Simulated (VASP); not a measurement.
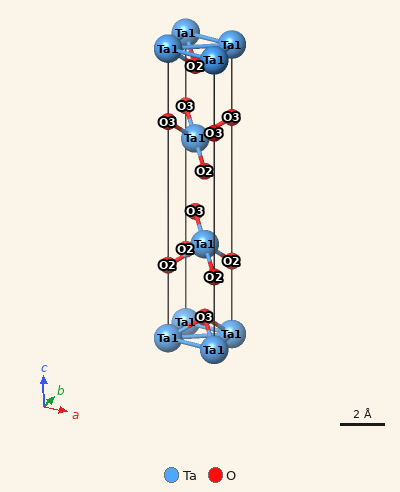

**Figure 1.** The input geometry of run 1 (ball-and-stick view of the cell 3 times as large as that of the calculation, set on its symmetry axes, seen slightly off an axis; atoms are numbered from 1 in the order of the input).

# What a change does: single-point calculation on TaO$_{2}$

System: TaO$_{2}$ (R-3m, 3 atoms in the cell).
Method of run 1: Kohn-Sham DFT of a periodic cell, LDA, DFT+U, VASP PAW LDA potentials, recommended, spin-polarised (VASP 6.6.1).

The structure was built on a prototype by a generator; it need not be a known phase. 

**INCAR, run 1**
```
PREC = Accurate
ENCUT = 520
EDIFF = 1E-6
ISMEAR = 0
SIGMA = 0.05
LREAL = F
LASPH = T
NELM = 60
ALGO = Normal
ISIF = 2
LWAVE = F
LCHARG = T
ISPIN = 2
MAGMOM = 0.5 0 0
LORBIT = 11
LMAXMIX = 4
LDAU = T
LDAUTYPE = 2
LDAUL = 2 -1
LDAUU = 2 0
LDAUJ = 0 0
LDAUPRINT = 1
GGA = CA
LELF = T
LVHAR = T
```

**KPOINTS, run 1**
```
regular mesh
0
Gamma
  7 7 7
```

**POSCAR, run 1**
```
TaO2
1.0
    1.5280424400      0.8822157100      4.6198478000
   -1.5280424400      0.8822157100      4.6198478000
    0.0000000000     -1.7644314300      4.6198478000
Ta O
1 2
Direct
    0.0000000000      0.0000000000      0.0000000000
    0.2520000000      0.2520000000      0.2520000000
    0.7480000000      0.7480000000      0.7480000000
```

Command:
```bash
cat potpaw_LDA.64/Ta_pv/POTCAR potpaw_LDA.64/O/POTCAR > POTCAR
mpirun -np 1 vasp_std > vasp.out
```

Hardware: 1 thread of Intel Xeon (Sapphire Rapids), 64 GiB of memory available, shared host.

**OSZICAR and lines of OUTCAR (run 1)**
```
N       E                     dE             d eps       ncg     rms          rms(c)
DAV:   1     0.172436782010E+03    0.17244E+03   -0.13293E+04  2647   0.150E+03
DAV:   2    -0.280769085545E+02   -0.20051E+03   -0.19843E+03  3410   0.389E+02
DAV:   3    -0.346546619289E+02   -0.65778E+01   -0.65051E+01  3305   0.743E+01
DAV:   4    -0.347099948685E+02   -0.55333E-01   -0.55231E-01  3347   0.712E+00
DAV:   5    -0.347105309555E+02   -0.53609E-03   -0.53598E-03  3249   0.655E-01    0.266E+01
DAV:   6    -0.299291137729E+02    0.47814E+01   -0.35859E+01  3193   0.466E+01    0.118E+01
DAV:   7    -0.296187161772E+02    0.31040E+00   -0.24138E+00  2836   0.120E+01    0.731E+00
DAV:   8    -0.295417651097E+02    0.76951E-01   -0.28359E-01  3718   0.544E+00    0.728E-01
DAV:   9    -0.295390892727E+02    0.26758E-02   -0.87357E-03  3221   0.100E+00    0.206E-01
DAV:  10    -0.295385696490E+02    0.51962E-03   -0.12316E-03  3453   0.357E-01    0.124E-01
DAV:  11    -0.295384087959E+02    0.16085E-03   -0.58962E-04  3361   0.247E-01    0.308E-02
DAV:  12    -0.295384179697E+02   -0.91738E-05   -0.33359E-05  3485   0.586E-02    0.255E-02
DAV:  13    -0.295384179134E+02    0.56277E-07   -0.76110E-06  3382   0.248E-02
   1 F= -.29538418E+02 E0= -.29537171E+02  d E =-.249321E-02  mag=     0.1414
[... from OUTCAR:]
  free energy    TOTEN  =       -29.53841791 eV
  energy without entropy =      -29.53592470  energy(sigma->0) =      -29.53717131
 E-fermi :   4.9329     XC(G=0): -11.5594     alpha+bet :-10.4363
  free  energy   TOTEN  =       -29.5384179134 eV
  energy  without entropy=      -29.5359247016  energy(sigma->0) =      -29.53717131
```

The input of run 2 differs as follows (lines with − go, lines with + come):
```diff
-MAGMOM = 0.5 0 0
+MAGMOM = 0 0 0
+NBANDS = 22
-regular mesh
+Automatic mesh
```

What does this change do to the results?

With the same functional and potentials, run 2 lies 0.12 meV per atom higher (other lines of the input change too). The net moment of the cell goes from 0.14 to 0.00 μB. The largest force goes from 0.872 to 0.851 eV/Å. The number of SCF iterations is the same.

**OSZICAR and lines of OUTCAR (run 2)**
```
N       E                     dE             d eps       ncg     rms          rms(c)
DAV:   1     0.164016898838E+03    0.16402E+03   -0.12178E+04  3872   0.102E+03
DAV:   2    -0.272385709535E+02   -0.19126E+03   -0.18403E+03  4504   0.307E+02
DAV:   3    -0.346851489189E+02   -0.74466E+01   -0.73911E+01  4642   0.588E+01
DAV:   4    -0.347294619934E+02   -0.44313E-01   -0.44304E-01  4260   0.504E+00
DAV:   5    -0.347297393272E+02   -0.27733E-03   -0.27732E-03  4618   0.382E-01    0.266E+01
DAV:   6    -0.299338048654E+02    0.47959E+01   -0.19182E+01  4320   0.318E+01    0.108E+01
DAV:   7    -0.296327240284E+02    0.30108E+00   -0.16877E+00  3980   0.839E+00    0.779E+00
DAV:   8    -0.295536609185E+02    0.79063E-01   -0.40636E-01  4502   0.497E+00    0.187E+00
DAV:   9    -0.295394444308E+02    0.14216E-01   -0.28884E-02  4286   0.137E+00    0.309E-01
DAV:  10    -0.295381705221E+02    0.12739E-02   -0.59092E-03  4652   0.612E-01    0.129E-01
DAV:  11    -0.295380765561E+02    0.93966E-04   -0.72702E-04  4088   0.178E-01    0.432E-02
DAV:  12    -0.295380633494E+02    0.13207E-04   -0.39808E-05  4490   0.412E-02    0.131E-02
DAV:  13    -0.295380629151E+02    0.43426E-06   -0.48875E-06  4202   0.140E-02
   1 F= -.29538063E+02 E0= -.29536361E+02  d E =-.340437E-02  mag=    -0.0008
[... from OUTCAR:]
  free energy    TOTEN  =       -29.53806292 eV
  energy without entropy =      -29.53465854  energy(sigma->0) =      -29.53636073
 E-fermi :   4.9281     XC(G=0): -11.5595     alpha+bet :-10.4363
  free  energy   TOTEN  =       -29.5380629151 eV
  energy  without entropy=      -29.5346585445  energy(sigma->0) =      -29.53636073
```

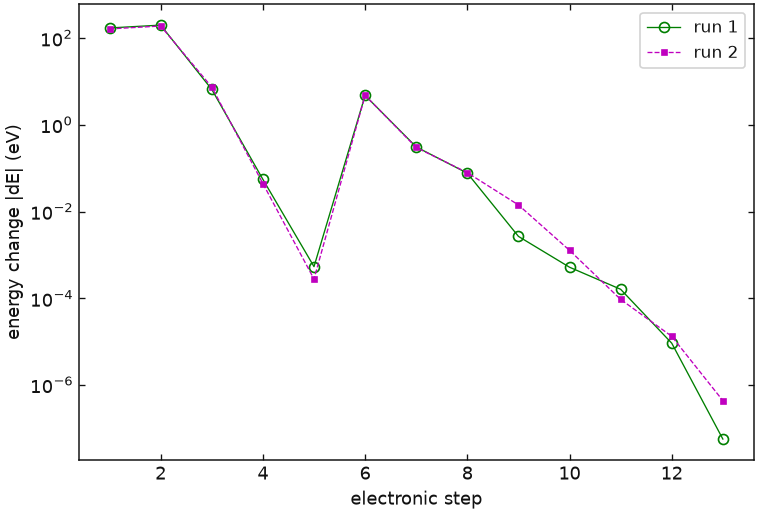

**Figure 2.** Convergence of the two runs: energy change |dE| against the electronic step. Run 1 takes 13 steps in all, and run 2 takes 13.

**The two runs side by side**

| quantity | run 1 | run 2 |
| --- | --- | --- |
| outcome | converged | converged |
| free energy per atom (eV) | −9.8461 | −9.8460 |
| energy per atom, smearing taken to zero (eV) | −9.8457 | −9.8455 |
| gap on the mesh (eV) | 0.00 | 0.00 |
| net moment of the cell (μB) | 0.14 | 0.00 |
| pressure (GPa) | −9.23 | −9.30 |
| largest force (eV/Å) | 0.872 | 0.851 |
| SCF iterations | 13 | 13 |
| irreducible k-points | 44 | 44 |
| plane waves at Γ | 1025 | 1025 |

For both runs: Spin–orbit coupling is left out, which matters for Ta. For run 1: The cell is under a tension of 9.2 GPa at this level, so it is not at its volume of zero pressure. For run 2: The cell is under a tension of 9.3 GPa at this level, so it is not at its volume of zero pressure.

Of two timed runs behind this (LDA+U single point; inputs of 3 atoms), the shorter took 59 s of wall time and the longer 76 s, on one MPI rank of Intel Xeon Platinum 8488C (Sapphire Rapids). The machines were shared with other jobs.
